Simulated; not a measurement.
## Run report: MgSe, molecular dynamics (part 3 of 3)

MgSe (Fm-3m, 16 atoms in the cell); DFT, r2SCAN, plane waves, PAW; cutoff 500 eV, 2×2×2 k-mesh, Fermi–Dirac smearing of 0.069 eV. The structure was built on a prototype by a generator. The run did not end well. The geometry comes from this level: r2SCAN. It belongs to a series of runs on one base structure; here: NVT, Nosé–Hoover thermostat at 800 K.

Geometry of the input (Å; fractional positions):
```
0.0000  5.4725  5.4725
5.4725  0.0000  5.4725
5.4725  5.4725  0.0000
Mg 0.0000  0.0000  0.0000
Se 0.2500  0.2500  0.2500
Mg 0.0000  -0.0000  0.5000
Se 0.2500  0.2500  0.7500
Mg 0.0000  0.5000  -0.0000
Se 0.2500  0.7500  0.2500
Mg 0.0000  0.5000  0.5000
Se 0.2500  0.7500  0.7500
Mg 0.5000  0.0000  -0.0000
Se 0.7500  0.2500  0.2500
Mg 0.5000  0.0000  0.5000
Se 0.7500  0.2500  0.7500
Mg 0.5000  0.5000  -0.0000
Se 0.7500  0.7500  0.2500
Mg 0.5000  0.5000  0.5000
Se 0.7500  0.7500  0.7500
```

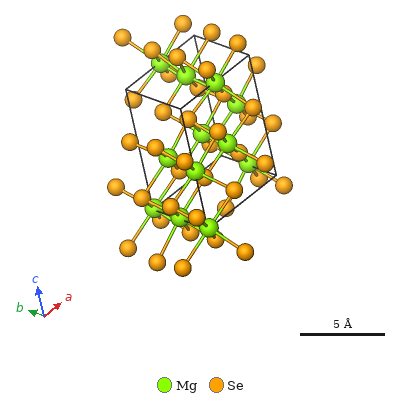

Fig. 1: The geometry at step 22 of the log (ball-and-stick view of the cell of the calculation, seen slightly off an axis; bonded neighbours outside the cell are drawn too).

Trajectory as extended XYZ, continued
```
16
Lattice="0.0000 5.4725 5.4725 5.4725 0.0000 5.4725 5.4725 5.4725 0.0000" Properties=species:S:1:pos:R:3:forces:R:3 step=15 time_fs=45.0 energy=-59258.08328 temperature=236.5
Mg   -0.0054    0.1019   -0.0193    0.0154  -0.1736   0.2418
Se    2.7830    2.8718    2.6473    0.0519  -0.4695   0.4361
Mg    2.6930    2.5776    0.0687   -0.0460   0.8613   0.0400
Se    5.6725    5.4595    2.8111   -1.3090   0.3576  -0.7854
Mg    2.6959    0.0314    2.7351    0.6138   0.0380  -0.2427
Se    5.3895    2.8703    5.3917   -0.3054  -1.5040   0.4910
Mg    5.5652    2.7986    2.5998   -0.6725  -0.0323   0.1748
Se    8.1103    5.4304    5.3151    0.7443  -0.3892   0.8192
Mg   -0.1006    2.7495    2.8856    0.1924  -0.1182  -0.9228
Se    2.7987    5.5872    5.5547   -0.5252  -1.1764  -0.0902
Mg    2.6688    5.4120    2.7558    0.4266   0.2316   0.0603
Se    5.4831    8.1651    5.3620    0.2484   0.3370   0.9875
Mg    2.6837    2.4317    5.5178    0.1349   0.9407  -0.1001
Se    5.5478    5.4529    8.2345   -0.6335   0.0748   0.1137
Mg    5.3889    5.3158    5.5647    0.1967   0.9362  -0.2046
Se    8.0878    8.0882    8.3969    0.8673   0.0862  -1.0187
16
Lattice="0.0000 5.4725 5.4725 5.4725 0.0000 5.4725 5.4725 5.4725 0.0000" Properties=species:S:1:pos:R:3:forces:R:3 step=16 time_fs=48.0 energy=-59258.13043 temperature=263.8
Mg   -0.0037    0.1057   -0.0118   -0.0058  -0.1878   0.2015
Se    2.7868    2.8791    2.6435    0.0260  -0.5450   0.5014
Mg    2.6884    2.5860    0.0874   -0.0374   0.8147  -0.1584
Se    5.6769    5.4611    2.8104   -1.2904   0.3634  -0.7828
Mg    2.7061    0.0418    2.7251    0.5947  -0.0529  -0.1613
Se    5.3813    2.8678    5.3898   -0.2833  -1.4025   0.5023
Mg    5.5412    2.8048    2.5944   -0.4590  -0.0715   0.1878
Se    8.1091    5.4239    5.3104    0.7405  -0.3141   0.8069
Mg   -0.0950    2.7452    2.8698    0.0977  -0.0903  -0.8218
Se    2.7994    5.5861    5.5600   -0.5393  -1.1203  -0.1190
Mg    2.6784    5.4008    2.7599    0.3703   0.4097   0.0437
Se    5.4855    8.1646    5.3625    0.2487   0.3389   0.9002
Mg    2.6849    2.4370    5.5113    0.1091   0.8592  -0.0164
Se    5.5479    5.4523    8.2371   -0.6066   0.0617   0.1084
Mg    5.3843    5.3289    5.5641    0.2460   0.8535  -0.1873
Se    8.0874    8.0808    8.4020    0.7887   0.0833  -1.0053
16
Lattice="0.0000 5.4725 5.4725 5.4725 0.0000 5.4725 5.4725 5.4725 0.0000" Properties=species:S:1:pos:R:3:forces:R:3 step=17 time_fs=51.0 energy=-59258.18157 temperature=294.0
Mg   -0.0020    0.1088   -0.0035   -0.0268  -0.2015   0.1578
Se    2.7906    2.8857    2.6403   -0.0109  -0.6184   0.5721
Mg    2.6835    2.5974    0.1057   -0.0282   0.7448  -0.3643
Se    5.6799    5.4630    2.8088   -1.2511   0.3641  -0.7720
Mg    2.7185    0.0522    2.7144    0.5583  -0.1429  -0.0690
Se    5.3727    2.8638    5.3884   -0.2533  -1.2756   0.5109
Mg    5.5154    2.8108    2.5897   -0.2380  -0.1106   0.2004
Se    8.1087    5.4171    5.3067    0.7293  -0.2267   0.7871
Mg   -0.0890    2.7405    2.8508    0.0027  -0.0605  -0.7057
Se    2.7995    5.5838    5.5653   -0.5489  -1.0434  -0.1529
Mg    2.6894    5.3909    2.7642    0.3103   0.5848   0.0272
Se    5.4882    8.1645    5.3639    0.2458   0.3393   0.7975
Mg    2.6865    2.4454    5.5047    0.0795   0.7647   0.0664
Se    5.5474    5.4518    8.2399   -0.5725   0.0470   0.1004
Mg    5.3806    5.3450    5.5628    0.2936   0.7523  -0.1699
Se    8.0879    8.0734    8.4059    0.7101   0.0829  -0.9860
16
Lattice="0.0000 5.4725 5.4725 5.4725 0.0000 5.4725 5.4725 5.4725 0.0000" Properties=species:S:1:pos:R:3:forces:R:3 step=18 time_fs=54.0 energy=-59258.23066 temperature=324.0
Mg   -0.0003    0.1113    0.0055   -0.0466  -0.2144   0.1116
Se    2.7945    2.8918    2.6376   -0.0602  -0.6851   0.6450
Mg    2.6785    2.6116    0.1228   -0.0188   0.6562  -0.5687
Se    5.6815    5.4654    2.8064   -1.1937   0.3589  -0.7528
Mg    2.7329    0.0621    2.7035    0.5069  -0.2288   0.0310
Se    5.3638    2.8583    5.3876   -0.2150  -1.1320   0.5153
Mg    5.4886    2.8165    2.5857   -0.0165  -0.1479   0.2118
Se    8.1091    5.4099    5.3037    0.7109  -0.1312   0.7613
Mg   -0.0829    2.7355    2.8292   -0.0892  -0.0290  -0.5805
Se    2.7989    5.5804    5.5704   -0.5528  -0.9515  -0.1915
Mg    2.7015    5.3831    2.7686    0.2490   0.7467   0.0110
Se    5.4913    8.1647    5.3662    0.2397   0.3389   0.6863
Mg    2.6884    2.4566    5.4982    0.0463   0.6628   0.1456
Se    5.5462    5.4513    8.2429   -0.5326   0.0315   0.0893
Mg    5.3779    5.3640    5.5608    0.3369   0.6390  -0.1525
Se    8.0892    8.0660    8.4088    0.6355   0.0857  -0.9622
16
Lattice="0.0000 5.4725 5.4725 5.4725 0.0000 5.4725 5.4725 5.4725 0.0000" Properties=species:S:1:pos:R:3:forces:R:3 step=19 time_fs=57.0 energy=-59258.27386 temperature=351.8
Mg    0.0011    0.1130    0.0149   -0.0645  -0.2263   0.0635
Se    2.7983    2.8971    2.6357   -0.1226  -0.7400   0.7154
Mg    2.6734    2.6283    0.1380   -0.0093   0.5545  -0.7619
Se    5.6819    5.4682    2.8031   -1.1220   0.3476  -0.7251
Mg    2.7493    0.0713    2.6925    0.4430  -0.3070   0.1351
Se    5.3545    2.8515    5.3874   -0.1681  -0.9798   0.5145
Mg    5.4614    2.8217    2.5825    0.2001  -0.1822   0.2215
Se    8.1103    5.4026    5.3016    0.6856  -0.0312   0.7308
Mg   -0.0771    2.7305    2.8054   -0.1745   0.0040  -0.4519
Se    2.7978    5.5758    5.5753   -0.5497  -0.8509  -0.2343
Mg    2.7147    5.3778    2.7731    0.1888   0.8850  -0.0044
Se    5.4946    8.1653    5.3693    0.2305   0.3384   0.5730
Mg    2.6904    2.4703    5.4923    0.0103   0.5592   0.2185
Se    5.5444    5.4509    8.2459   -0.4882   0.0158   0.0750
Mg    5.3764    5.3855    5.5583    0.3734   0.5199  -0.1348
Se    8.0911    8.0587    8.4107    0.5674   0.0931  -0.9349
16
Lattice="0.0000 5.4725 5.4725 5.4725 0.0000 5.4725 5.4725 5.4725 0.0000" Properties=species:S:1:pos:R:3:forces:R:3 step=20 time_fs=60.0 energy=-59258.30973 temperature=376.8
Mg    0.0024    0.1139    0.0246   -0.0800  -0.2369   0.0143
Se    2.8020    2.9017    2.6345   -0.1978  -0.7787   0.7774
Mg    2.6682    2.6471    0.1506   -0.0001   0.4447  -0.9329
Se    5.6810    5.4714    2.7990   -1.0400   0.3299  -0.6886
Mg    2.7674    0.0794    2.6820    0.3697  -0.3745   0.2389
Se    5.3450    2.8436    5.3877   -0.1128  -0.8264   0.5072
Mg    5.4348    2.8263    2.5799    0.4066  -0.2124   0.2290
Se    8.1122    5.3951    5.3002    0.6537   0.0702   0.6971
Mg   -0.0719    2.7253    2.7797   -0.2498   0.0379  -0.3245
Se    2.7960    5.5703    5.5801   -0.5386  -0.7475  -0.2801
Mg    2.7286    5.3758    2.7776    0.1316   0.9894  -0.0190
Se    5.4982    8.1663    5.3730    0.2182   0.3387   0.4632
Mg    2.6925    2.4861    5.4871   -0.0280   0.4591   0.2826
Se    5.5421    5.4505    8.2491   -0.4399   0.0005   0.0574
Mg    5.3762    5.4090    5.5553    0.4006   0.3998  -0.1170
Se    8.0937    8.0514    8.4115    0.5065   0.1063  -0.9050
16
Lattice="0.0000 5.4725 5.4725 5.4725 0.0000 5.4725 5.4725 5.4725 0.0000" Properties=species:S:1:pos:R:3:forces:R:3 step=21 time_fs=63.0 energy=-59258.33891 temperature=399.2
Mg    0.0034    0.1139    0.0344   -0.0922  -0.2461  -0.0354
Se    2.8055    2.9054    2.6341   -0.2842  -0.7976   0.8245
Mg    2.6630    2.6676    0.1600    0.0090   0.3308  -1.0710
Se    5.6789    5.4750    2.7942   -0.9516   0.3059  -0.6433
Mg    2.7870    0.0863    2.6722    0.2895  -0.4283   0.3380
Se    5.3353    2.8347    5.3886   -0.0498  -0.6778   0.4923
Mg    5.4094    2.8302    2.5782    0.5985  -0.2377   0.2341
Se    8.1149    5.3876    5.2997    0.6160   0.1710   0.6612
Mg   -0.0675    2.7203    2.7527   -0.3119   0.0723  -0.2014
Se    2.7936    5.5639    5.5845   -0.5186  -0.6460  -0.3272
Mg    2.7432    5.3772    2.7821    0.0786   1.0512  -0.0326
Se    5.5020    8.1677    5.3773    0.2026   0.3409   0.3610
Mg    2.6945    2.5036    5.4828   -0.0675   0.3664   0.3355
Se    5.5392    5.4501    8.2524   -0.3880  -0.0139   0.0366
Mg    5.3774    5.4341    5.5518    0.4168   0.2821  -0.0989
Se    8.0969    8.0442    8.4114    0.4528   0.1269  -0.8735
16
Lattice="0.0000 5.4725 5.4725 5.4725 0.0000 5.4725 5.4725 5.4725 0.0000" Properties=species:S:1:pos:R:3:forces:R:3 step=22 time_fs=66.0 energy=-59258.36325 temperature=419.8
Mg    0.0040    0.1131    0.0443   -0.1008  -0.2535  -0.0851
Se    2.8088    2.9083    2.6347   -0.3786  -0.7950   0.8504
Mg    2.6578    2.6895    0.1656    0.0180   0.2155  -1.1664
Se    5.6758    5.4790    2.7885   -0.8605   0.2761  -0.5890
Mg    2.8079    0.0917    2.6635    0.2046  -0.4658   0.4278
Se    5.3254    2.8249    5.3901    0.0201  -0.5383   0.4690
Mg    5.3859    2.8332    2.5773    0.7707  -0.2577   0.2368
Se    8.1183    5.3803    5.2998    0.5728   0.2702   0.6240
Mg   -0.0642    2.7155    2.7246   -0.3579   0.1063  -0.0844
Se    2.7907    5.5568    5.5886   -0.4893  -0.5498  -0.3735
Mg    2.7581    5.3824    2.7865    0.0309   1.0635  -0.0451
Se    5.5061    8.1694    5.3821    0.1838   0.3457   0.2691
Mg    2.6963    2.5227    5.4797   -0.1073   0.2844   0.3750
Se    5.5359    5.4496    8.2557   -0.3323  -0.0270   0.0127
Mg    5.3802    5.4605    5.5479    0.4206   0.1683  -0.0806
Se    8.1006    8.0370    8.4103    0.4052   0.1570  -0.8407
16
Lattice="0.0000 5.4725 5.4725 5.4725 0.0000 5.4725 5.4725 5.4725 0.0000" Properties=species:S:1:pos:R:3:forces:R:3 step=23 time_fs=69.0 energy=-59258.38481 temperature=439.7
Mg    0.0043    0.1114    0.0539   -0.1054  -0.2588  -0.1342
Se    2.8117    2.9103    2.6362   -0.4764  -0.7713   0.8502
Mg    2.6525    2.7125    0.1671    0.0269   0.0996  -1.2120
Se    5.6717    5.4833    2.7821   -0.7695   0.2412  -0.5258
Mg    2.8297    0.0955    2.6563    0.1161  -0.4854   0.5040
Se    5.3155    2.8145    5.3920    0.0954  -0.4105   0.4363
Mg    5.3649    2.8354    2.5773    0.9182  -0.2720   0.2373
Se    8.1223    5.3732    5.3006    0.5250   0.3679   0.5862
Mg   -0.0622    2.7110    2.6960   -0.3856   0.1394   0.0258
Se    2.7871    5.5489    5.5924   -0.4507  -0.4608  -0.4165
Mg    2.7733    5.3915    2.7908   -0.0113   1.0227  -0.0563
Se    5.5105    8.1716    5.3872    0.1615   0.3540   0.1893
Mg    2.6978    2.5430    5.4780   -0.1458   0.2149   0.3993
Se    5.5322    5.4492    8.2591   -0.2719  -0.0385  -0.0140
Mg    5.3844    5.4878    5.5437    0.4116   0.0590  -0.0626
Se    8.1048    8.0299    8.4082    0.3620   0.1988  -0.8071
16
Lattice="0.0000 5.4725 5.4725 5.4725 0.0000 5.4725 5.4725 5.4725 0.0000" Properties=species:S:1:pos:R:3:forces:R:3 step=24 time_fs=72.0 energy=-59258.40483 temperature=459.4
Mg    0.0042    0.1087    0.0631   -0.1057  -0.2618  -0.1822
Se    2.8140    2.9116    2.6387   -0.5716  -0.7288   0.8216
Mg    2.6474    2.7360    0.1642    0.0359  -0.0176  -1.2042
Se    5.6667    5.4880    2.7751   -0.6808   0.2021  -0.4540
Mg    2.8521    0.0976    2.6508    0.0245  -0.4862   0.5628
Se    5.3055    2.8035    5.3945    0.1746  -0.2959   0.3936
Mg    5.3470    2.8365    2.5781    1.0355  -0.2804   0.2359
Se    8.1270    5.3664    5.3021    0.4731   0.4649   0.5481
Mg   -0.0615    2.7070    2.6671   -0.3934   0.1707   0.1294
Se    2.7831    5.5405    5.5958   -0.4034  -0.3793  -0.4534
Mg    2.7887    5.4044    2.7950   -0.0481   0.9281  -0.0659
Se    5.5151    8.1741    5.3925    0.1355   0.3661   0.1219
Mg    2.6987    2.5642    5.4776   -0.1814   0.1584   0.4073
Se    5.5282    5.4487    8.2625   -0.2060  -0.0485  -0.0429
Mg    5.3902    5.5156    5.5393    0.3901  -0.0465  -0.0450
Se    8.1095    8.0230    8.4052    0.3213   0.2546  -0.7730
16
Lattice="0.0000 5.4725 5.4725 5.4725 0.0000 5.4725 5.4725 5.4725 0.0000" Properties=species:S:1:pos:R:3:forces:R:3 step=25 time_fs=75.0 energy=-59258.42309 temperature=478.7
Mg    0.0038    0.1050    0.0718   -0.1018  -0.2620  -0.2286
Se    2.8158    2.9120    2.6421   -0.6574  -0.6717   0.7647
Mg    2.6422    2.7597    0.1570    0.0444  -0.1373  -1.1437
Se    5.6609    5.4929    2.7676   -0.5958   0.1600  -0.3742
Mg    2.8748    0.0979    2.6472   -0.0704  -0.4681   0.6014
Se    5.2957    2.7921    5.3975    0.2555  -0.1949   0.3400
Mg    5.3326    2.8368    2.5798    1.1175  -0.2829   0.2331
Se    8.1322    5.3601    5.3042    0.4180   0.5621   0.5101
Mg   -0.0622    2.7035    2.6384   -0.3805   0.1993   0.2273
Se    2.7785    5.5315    5.5986   -0.3485  -0.3046  -0.4816
Mg    2.8040    5.4207    2.7989   -0.0794   0.7817  -0.0735
Se    5.5199    8.1771    5.3981    0.1057   0.3823   0.0669
Mg    2.6990    2.5863    5.4787   -0.2125   0.1148   0.3983
Se    5.5239    5.4481    8.2659   -0.1333  -0.0568  -0.0736
Mg    5.3975    5.5435    5.5346    0.3573  -0.1490  -0.0282
Se    8.1145    8.0163    8.4014    0.2812   0.3269  -0.7386
16
Lattice="0.0000 5.4725 5.4725 5.4725 0.0000 5.4725 5.4725 5.4725 0.0000" Properties=species:S:1:pos:R:3:forces:R:3 step=26 time_fs=78.0 energy=-59258.43769 temperature=496.8
Mg    0.0029    0.1004    0.0798   -0.0938  -0.2591  -0.2726
Se    2.8169    2.9117    2.6464   -0.7270  -0.6051   0.6830
Mg    2.6372    2.7832    0.1456    0.0521  -0.2608  -1.0354
Se    5.6544    5.4980    2.7595   -0.5155   0.1159  -0.2870
Mg    2.8976    0.0966    2.6458   -0.1691  -0.4318   0.6182
Se    5.2860    2.7803    5.4008    0.3363  -0.1069   0.2753
Mg    5.3221    2.8359    2.5823    1.1600  -0.2798   0.2293
Se    8.1380    5.3543    5.3069    0.3602   0.6602   0.4723
Mg   -0.0643    2.7008    2.6103   -0.3472   0.2247   0.3207
Se    2.7735    5.5222    5.6010   -0.2873  -0.2350  -0.4989
Mg    2.8192    5.4401    2.8026   -0.1057   0.5883  -0.0786
Se    5.5248    8.1806    5.4037    0.0717   0.4020   0.0234
Mg    2.6985    2.6090    5.4813   -0.2370   0.0827   0.3723
Se    5.5194    5.4474    8.2692   -0.0528  -0.0637  -0.1057
Mg    5.4061    5.5711    5.5298    0.3149  -0.2493  -0.0128
Se    8.1200    8.0099    8.3967    0.2400   0.4176  -0.7038
16
Lattice="0.0000 5.4725 5.4725 5.4725 0.0000 5.4725 5.4725 5.4725 0.0000" Properties=species:S:1:pos:R:3:forces:R:3 step=27 time_fs=81.0 energy=-59258.44545 temperature=511.7
Mg    0.0018    0.0948    0.0868   -0.0821  -0.2528  -0.3136
Se    2.8171    2.9107    2.6515   -0.7748  -0.5345   0.5822
Mg    2.6324    2.8060    0.1303    0.0580  -0.3886  -0.8877
Se    5.6472    5.5033    2.7510   -0.4399   0.0711  -0.1937
Mg    2.9200    0.0937    2.6466   -0.2724  -0.3790   0.6130
Se    5.2766    2.7683    5.4045    0.4147  -0.0310   0.1992
Mg    5.3156    2.8341    2.5856    1.1607  -0.2711   0.2249
Se    8.1442    5.3492    5.3102    0.3007   0.7591   0.4353
Mg   -0.0677    2.6988    2.5829   -0.2945   0.2462   0.4108
Se    2.7681    5.5124    5.6029   -0.2211  -0.1682  -0.5040
Mg    2.8342    5.4617    2.8061   -0.1274   0.3547  -0.0809
Se    5.5299    8.1845    5.4095    0.0333   0.4241  -0.0095
Mg    2.6972    2.6322    5.4852   -0.2531   0.0598   0.3301
Se    5.5148    5.4467    8.2725    0.0362  -0.0691  -0.1386
Mg    5.4160    5.5982    5.5249    0.2653  -0.3480   0.0010
Se    8.1257    8.0038    8.3911    0.1963   0.5277  -0.6686
16
Lattice="0.0000 5.4725 5.4725 5.4725 0.0000 5.4725 5.4725 5.4725 0.0000" Properties=species:S:1:pos:R:3:forces:R:3 step=28 time_fs=84.0 energy=-59258.44263 temperature=521.4
Mg    0.0003    0.0882    0.0928   -0.0672  -0.2427  -0.3508
Se    2.8165    2.9091    2.6572   -0.7970  -0.4649   0.4691
Mg    2.6276    2.8276    0.1117    0.0614  -0.5194  -0.7110
Se    5.6395    5.5088    2.7422   -0.3688   0.0266  -0.0955
Mg    2.9416    0.0894    2.6496   -0.3804  -0.3121   0.5868
Se    5.2675    2.7561    5.4085    0.4888   0.0343   0.1120
Mg    5.3132    2.8313    2.5899    1.1199  -0.2575   0.2203
Se    8.1508    5.3449    5.3140    0.2399   0.8570   0.3998
Mg   -0.0722    2.6976    2.5568   -0.2243   0.2634   0.4985
Se    2.7624    5.5024    5.6042   -0.1517  -0.1018  -0.4964
Mg    2.8489    5.4849    2.8093   -0.1451   0.0891  -0.0802
Se    5.5351    8.1890    5.4153   -0.0098   0.4469  -0.0331
Mg    2.6949    2.6560    5.4903   -0.2590   0.0430   0.2731
Se    5.5101    5.4459    8.2756    0.1334  -0.0732  -0.1721
Mg    5.4269    5.6243    5.5199    0.2111  -0.4450   0.0126
Se    8.1317    7.9983    8.3848    0.1489   0.6566  -0.6332
16
Lattice="0.0000 5.4725 5.4725 5.4725 0.0000 5.4725 5.4725 5.4725 0.0000" Properties=species:S:1:pos:R:3:forces:R:3 step=29 time_fs=87.0 energy=-59258.42604 temperature=524.2
Mg   -0.0015    0.0806    0.0977   -0.0501  -0.2287  -0.3832
Se    2.8151    2.9070    2.6636   -0.7924  -0.4006   0.3506
Mg    2.6231    2.8476    0.0904    0.0615  -0.6496  -0.5166
Se    5.6312    5.5143    2.7332   -0.3016  -0.0168   0.0058
Mg    2.9621    0.0840    2.6548   -0.4925  -0.2340   0.5421
Se    5.2589    2.7438    5.4126    0.5569   0.0905   0.0147
Mg    5.3149    2.8275    2.5949    1.0402  -0.2394   0.2157
Se    8.1578    5.3414    5.3182    0.1784   0.9504   0.3667
Mg   -0.0775    2.6974    2.5321   -0.1393   0.2761   0.5841
Se    2.7565    5.4921    5.6050   -0.0803  -0.0329  -0.4768
Mg    2.8633    5.5086    2.8123   -0.1594  -0.1982  -0.0765
Se    5.5403    8.1940    5.4211   -0.0579   0.4676  -0.0485
Mg    2.6917    2.6801    5.4965   -0.2535   0.0289   0.2033
Se    5.5056    5.4450    8.2786    0.2376  -0.0761  -0.2058
Mg    5.4387    5.6491    5.5150    0.1549  -0.5389   0.0217
Se    8.1380    7.9935    8.3777    0.0976   0.8015  -0.5975
```

Outcome

- outcome: stopped at the time limit
- mean temperature over the second half: 407 K
- trajectory: 29 steps, 87 fs
- ensemble: nvt_nose_hoover
- temperature in the input: 800 K
- time step: 3.0 fs
- space group of the start (tolerance 0.01 Å): Fm-3m (225)
- hardware: 4 threads of Arm Neoverse N1, 60 GiB of memory available, shared host
- wall time: 7.6 min (CPU time 30 min)
- peak memory: 2.4 GiB

Diagnosis

The run was cut off by its time limit, so the output is incomplete.
